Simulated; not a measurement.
## SiC: a changed input and its effect

System: SiC (2 atoms in the cell).
Method of run A: DFT, PBE, plane waves, PAW, no spin polarisation.

The structure was built on a prototype by a generator. The geometry comes from this level: r2SCAN (a point of a series of strains). Text and figures count atoms from 1; the logs count them from 0 in places.

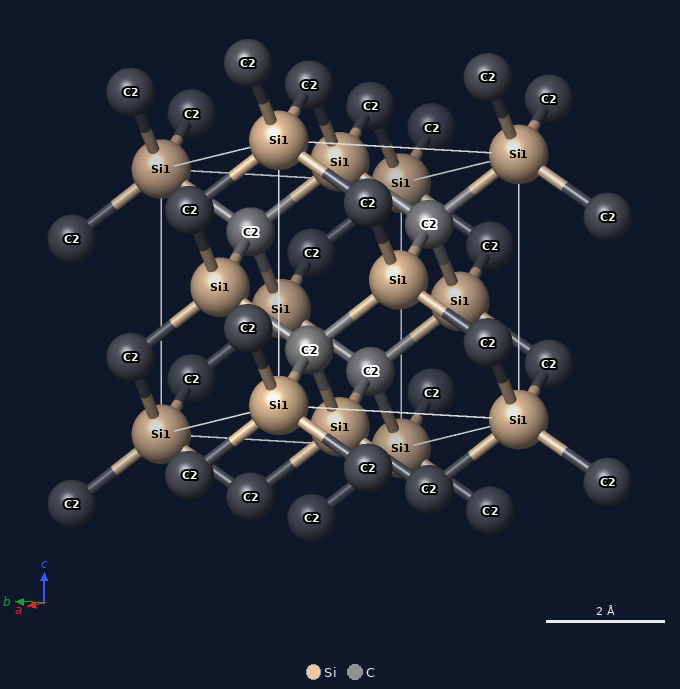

The input geometry (ball-and-stick view of the cell 4 times as large as that of the calculation, set on its symmetry axes, seen at an oblique angle; neighbours outside the cell are drawn fainter; atoms are numbered from 1 in the order of the input).

### Input, run A
```yaml
crystal:
  lattice:
    - [0.0, 2.2817276394, 2.2817276394]
    - [2.2817276394, 0.0, 2.2817276394]
    - [2.2817276394, 2.2817276394, 0.0]
  atoms:
    - { symbol: Si, position: [0.0, 0.0, 0.0] }
    - { symbol: C, position: [0.25, 0.25, 0.25] }
kpoints:
  mp_grid: { grid: [10, 10, 10] }
  band_path:
    path:
      - [0.0, 0.0, 0.0]
      - [-0.5, -0.5, 0.0]
      - [-0.375, -0.375, 0.25]
      - [-0.375, 0.0, 0.375]
      - [0.0, 0.0, 0.5]
      - [-0.5, -0.25, 0.25]
    npoints: 1
hamiltonian:
  xc: pbe
scf:
  occupations: { method: fermi_dirac, width: 0.02 }
  n_extra_bands: 4
output:
  forces: true
  stress: true
  eigenvalues: true
```

Hardware: 4 threads of an Arm (aarch64) CPU, shared host.

### Output, shortened to warnings, some set-up lines, iterations and results (run A)
```
Basis set: ecut = 420 eV, 459 PW (Γ), exchange–correlation on 48×48×48 points (8 copies of the dense FFT grid, shifted against one another)
Symmetry: 24 space group operations
k-points: 47 of 1000 (time reversal used)
Initial density: superposition of atomic densities (neutral atoms: chi_scale 0, normalization atom), corrected by the library's trained network
[...]
SCF iter   1: F=—  HF=-886.965628 eV  |F-HF|=—  |Δ(HF+E_count)|=         —  Δρ=3.72e-3  dr2=4.21e-3  ethr=1.77e-3  ⟨swp⟩=6.1  Hψ=3171  notcnv=0
SCF iter   2: F=—  HF=-886.964879 eV  |F-HF|=—  |Δ(HF+E_count)|=   7.49e-4  Δρ=1.60e-3  dr2=5.55e-4  ethr=5.27e-5  ⟨swp⟩=2.7  Hψ=1055  notcnv=0
SCF iter   3: F=—  HF=-886.964754 eV  |F-HF|=—  |Δ(HF+E_count)|=   1.25e-4  Δρ=4.76e-4  dr2=2.41e-5  ethr=6.94e-6  ⟨swp⟩=2.5  Hψ=582  notcnv=0
SCF iter   4: F=—  HF=-886.964778 eV  |F-HF|=—  |Δ(HF+E_count)|=   2.34e-5  Δρ=6.58e-5  dr2=1.21e-6  ethr=3.01e-7  ⟨swp⟩=2.6  Hψ=558  notcnv=0
SCF iter   5: F=-886.964778 eV  HF=-886.964778 eV  |F-HF|=8.57e-10  |Δ(HF+E_count)|=   1.01e-7  Δρ=4.93e-6  dr2=4.70e-9  ethr=1.52e-8  ⟨swp⟩=2.4  Hψ=549  notcnv=0
SCF iter   6: F=-886.964778 eV  HF=-886.964778 eV  |F-HF|=9.79e-11  |Δ(HF+E_count)|=   3.21e-9  Δρ=8.78e-7  dr2=1.51e-10  ethr=5.87e-11  ⟨swp⟩=1.7  Hψ=1188  notcnv=0
SCF 1 converged in 6 iterations: F = -886.964778 eV  dr2 = 1.51e-10
NSCF: frozen V_eff on 6 k-points
SCF converged after 6 iterations
Free energy (F): -886.964778 eV
Harris-Foulkes:  -886.964778 eV  (|F-HF|=9.79e-11)
Internal energy: -886.964778 eV  (E = F + TS)
E sigma→0 (E₀):  -886.964778 eV
Fermi energy:    8.560595 eV
--- Per-component energies (eV) ---
  E_band       = 18.229937
  E_kinetic    = 128.686900
  E_local      = -112.932854  (includes V_loc(G=0)·N_el)
  E_nonlocal   = 50.397856
  E_hartree    = 33.468060
  E_xc         = -103.147190
  E_vxc        = -106.288927  (∫ρ·V_xc dr)
  E_paw        = -611.475281  (= ΣΔE_a)
  E_vpaw       = -8.569079  (= ΣTr[D̂ρ^β])
  E_aug_tail   = 0.000013  (compensation charges beyond the density's cutoff)
  E_ewald      = -271.962282
  E_smearing   = -0.000000  (= −TS)
  E_closure    = 0.000000  (closes the sum)
  Σ components = -886.964778   (vs F -886.964778, Δ=0.00e0)
--- Forces (eV/Å), atoms counted from 1 ---
  atom   1  Si     0.00000000     0.00000000    -0.00000000
  atom   2  C     -0.00000000     0.00000000     0.00000000
  max |Σ_I F_I| component: 1.11e-16 eV/Å
--- Stress (GPa, compression-positive) ---
      -20.487664      -0.000000      -0.000000
       -0.000000     -20.487664       0.000000
        0.000000       0.000000     -20.487664
  P = ⅓ Tr σ = -20.4877 GPa (-204.877 kbar)
```

For run B the input was changed thus:
```diff
-  xc: pbe
+  xc: r2scan
-  occupations: { method: fermi_dirac, width: 0.02 }
+  occupations: { method: fixed }
```

What does this change do to the results?

The total energies belong to different methods, so their difference says nothing on which is more stable or more accurate. The gap on the mesh goes from 1.47 to 1.79 eV. The pressure goes from −20.49 to −24.05 GPa. The functional changes from PBE to r2SCAN. The SCF takes 7 iterations against 6. The default cutoff goes from 420 to 500 eV with the change. The plane waves at Γ go from 459 to 609.

### Output, shortened to warnings, some set-up lines, iterations and results (run B)
```
Basis set: ecut = 500 eV, 609 PW (Γ), exchange–correlation on 96×96×96 points (64 copies of the dense FFT grid, shifted against one another)
Symmetry: 24 space group operations
k-points: 47 of 1000 (time reversal used)
Initial density: superposition of atomic densities (neutral atoms: chi_scale 0, normalization atom), corrected by the library's trained network
[...]
SCF iter   1: F=—  HF=-891.043159 eV  |F-HF|=—  |Δ(HF+E_count)|=         —  Δρ=5.70e-3  dr2=4.22e-3  dr2_τ=1.26e-1  ethr=1.77e-3  ⟨swp⟩=5.0  Hψ=2680  notcnv=0  defer=82
SCF iter   2: F=—  HF=-891.073780 eV  |F-HF|=—  |Δ(HF+E_count)|=   3.06e-2  Δρ=3.47e-3  dr2=1.74e-3  dr2_τ=4.54e-5  ethr=5.27e-5  ⟨swp⟩=2.0  Hψ=1040  notcnv=0  defer=88
SCF iter   3: F=—  HF=-891.073973 eV  |F-HF|=—  |Δ(HF+E_count)|=   1.93e-4  Δρ=2.13e-3  dr2=1.45e-3  dr2_τ=1.01e-4  ethr=2.17e-5  ⟨swp⟩=2.0  Hψ=661  notcnv=0  defer=88
SCF iter   4: F=—  HF=-891.073582 eV  |F-HF|=—  |Δ(HF+E_count)|=   3.92e-4  Δρ=5.06e-4  dr2=7.85e-5  dr2_τ=1.18e-6  ethr=1.82e-5  ⟨swp⟩=2.9  Hψ=630  notcnv=0  defer=83
SCF iter   5: F=—  HF=-891.073564 eV  |F-HF|=—  |Δ(HF+E_count)|=   1.76e-5  Δρ=1.19e-4  dr2=3.14e-6  dr2_τ=7.89e-8  ethr=9.81e-7  ⟨swp⟩=2.1  Hψ=538  notcnv=0  defer=51
SCF iter   6: F=—  HF=-891.073564 eV  |F-HF|=—  |Δ(HF+E_count)|=   8.48e-9  Δρ=2.46e-5  dr2=1.55e-7  dr2_τ=1.99e-9  ethr=3.92e-8  ⟨swp⟩=2.1  Hψ=563  notcnv=0  defer=26
SCF iter   7: F=-891.073564 eV  HF=-891.073564 eV  |F-HF|=2.93e-9  |Δ(HF+E_count)|=   1.55e-9  Δρ=6.74e-6  dr2=1.15e-8  dr2_τ=1.65e-10  ethr=1.25e-9  ⟨swp⟩=6.0  Hψ=1930  …
SCF 1 converged in 7 iterations: F = -891.073564 eV  dr2 = 1.15e-8
NSCF: frozen V_eff on 6 k-points
SCF converged after 7 iterations
Free energy (F): -891.073564 eV
Harris-Foulkes:  -891.073564 eV  (|F-HF|=2.93e-9)
Internal energy: -891.073564 eV  (E = F + TS)
E sigma→0 (E₀):  -891.073564 eV
Fermi energy:    7.714024 eV
--- Per-component energies (eV) ---
  E_band       = 15.075682
  E_kinetic    = 128.733538
  E_local      = -111.817808  (includes V_loc(G=0)·N_el)
  E_nonlocal   = 48.832754
  E_hartree    = 33.756357
  E_xc         = -98.838166
  E_vxc        = -115.182530  (∫ρ·V_xc dr)
  E_paw        = -619.676757  (= ΣΔE_a)
  E_vpaw       = -8.460364  (= ΣTr[D̂ρ^β])
  E_aug_tail   = 0.000008  (compensation charges beyond the density's cutoff)
  E_vtau       = 5.458149  (kinetic-family band-sum trace: ∫τ·v_τ [+ j·A + Jᵃ·Aᵃ] dr)
  E_ewald      = -271.962282
  E_core_change = -0.101207  (= ΣΔE_core)
  E_smearing   = -0.000000  (= −TS)
  E_closure    = -0.000000  (closes the sum)
  Σ components = -891.073564   (vs F -891.073564, Δ=0.00e0)
--- Forces (eV/Å), atoms counted from 1 ---
  atom   1  Si     0.00000000    -0.00000000    -0.00000000
  atom   2  C     -0.00000000     0.00000000     0.00000000
  max |Σ_I F_I| component: 1.11e-16 eV/Å
--- Stress (GPa, compression-positive) ---
      -24.045557      -0.000000      -0.000000
       -0.000000     -24.045557       0.000000
       -0.000000       0.000000     -24.045557
  P = ⅓ Tr σ = -24.0456 GPa (-240.456 kbar)
```

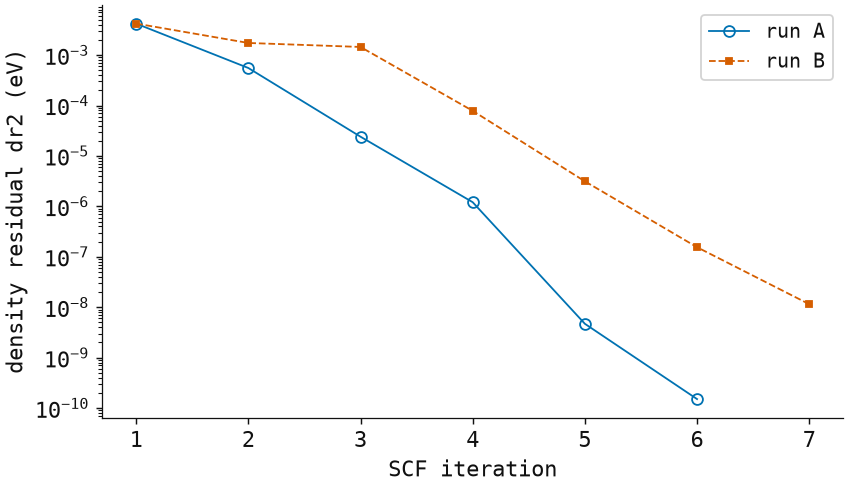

Convergence of the two runs: density residual dr2 against the SCF iteration. Run A takes 6 iterations in all, and run B takes 7.

### The two runs side by side

```csv
quantity,run A,run B
outcome,converged,converged
free energy per atom (eV),−443.4824,−445.5368
gap on the mesh (eV),1.47,1.79
pressure (GPa),−20.49,−24.05
largest force (eV/Å),0.000,0.000
SCF iterations,6,7
irreducible k-points,47,47
plane waves at Γ,459,609
wall time (shared host),0.58 s,1.1 s
```

For run A: The cell is under a tension of 20 GPa at this level, so it is not at its volume of zero pressure. For run B: The cell is under a tension of 24 GPa at this level, so it is not at its volume of zero pressure.
